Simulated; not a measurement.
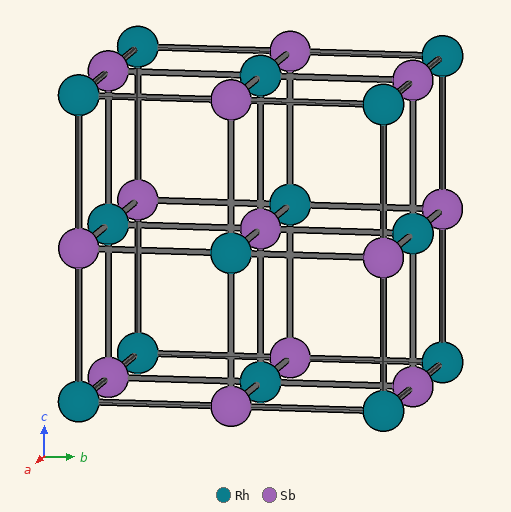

Ball-and-stick drawing of the structure, looking slightly off an axis. The wireframe shows the conventional unit cell. Cell: a = 5.71 Å, b = 5.71 Å, c = 5.71 Å, α = 90.00°, β = 90.00°, γ = 90.00°.

The model is a generated cell, made by putting these elements into a known structure type (the compound may or may not exist in this form); its atoms and cell weren't optimised. It was the input of a calculation with the program.

Q: Notes on the structure:

A: The structure is one of SbRh. Its lattice is face-centred cubic, its space group Fm-3m (No. 225). Among the common structure types it is rock salt (NaCl type). With Z = 4, the cell contains 4 Sb, 4 Rh. Each Rh atom is coordinated by six Sb in an octahedral arrangement at about 2.9 Å. Each Sb has six Rh in an octahedral arrangement at about 2.9 Å. The bonds build a three-dimensional framework.

The calculation: DFT, PAW plane waves, r2SCAN+U, with an energy cutoff of 500 eV, k-points about 0.30 Å⁻¹ apart, Fermi-Dirac smearing of 0.059 eV, U_eff = 3.29 eV on Rh d, collinear spins.

Q: Which atoms carry magnetic moments in this run, and how do they order?

A: The state reached is ferromagnetic. Sizes: Rh 0.5 μB; net moment 0.6 μB in the run's cell of 4 atoms.

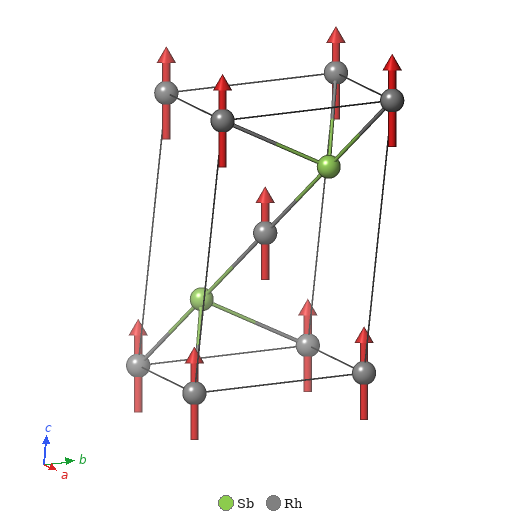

Site moments above 0.25 μB as arrows, small induced ones on non-metal atoms left out (red along the largest or up, blue against, purple across). The run's cell of 4 atoms is drawn in a reduced setting, so axes and origin can differ from the first picture.

Q: What is the electronic character?

A: A metal: bands cross the Fermi level.

Q: What does a Bader analysis give?

A: Sb +0.34 e; Rh -0.34 e.

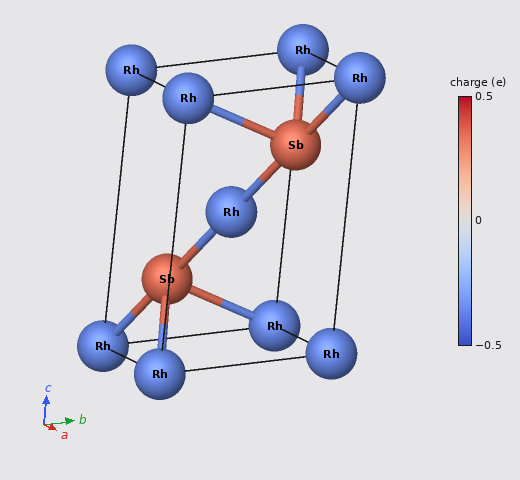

The atoms coloured by those charges. The run's cell of 4 atoms is drawn in a reduced setting, so axes and origin can differ from the first picture.

Q: Can this geometry be taken as optimised?

A: No. All forces vanish to within 0.01 eV/Å. The pressure is -13.8 GPa, so the cell would contract.

Cost: the run behind this (4 atoms in its input) took 64 s on one thread (processor not recorded). The program was a development build.
